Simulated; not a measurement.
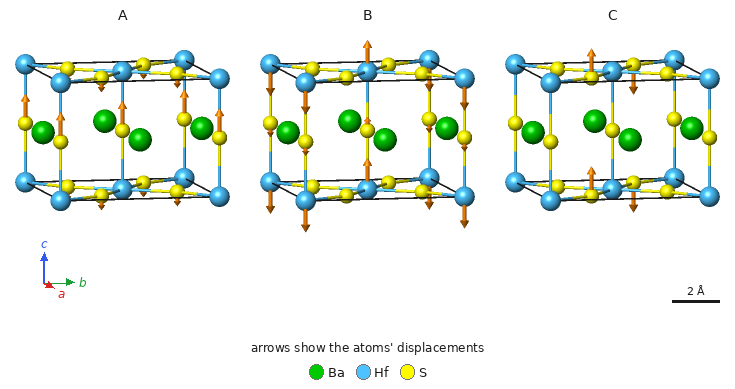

Modes of a crystal of BaHfS$_{3}$ (a generated structure), space group P4/mbm (No. 127), at the zone centre (one member of each degenerate set). The orange arrows give the relative displacements of the atoms. A ball-and-stick model of the cell of the calculation, seen slightly off an axis. Only the shorter bonds are drawn.

All numbers below come from an electronic-structure code, DFT PBE, scalar-relativistic, plane waves, PAW.

Frequencies are those without the non-analytic (LO–TO) term.

Question: Which are infrared-active and which Raman-active?

Answer: A is A₂u, infrared-active by symmetry (294 cm⁻¹). B is A₁u, silent by symmetry (neither infrared- nor Raman-active) (42 cm⁻¹). C is E_g, Raman-active by symmetry (172 cm⁻¹). The crystal has a centre of inversion, so no mode is both.

Timing: the PBE phonon run behind this took 2.6 min (wall time) on 4 threads of AMD EPYC 9R45 (Zen 5), with a peak memory of 3.9 GiB. The host was shared with other jobs. The program was a development build.
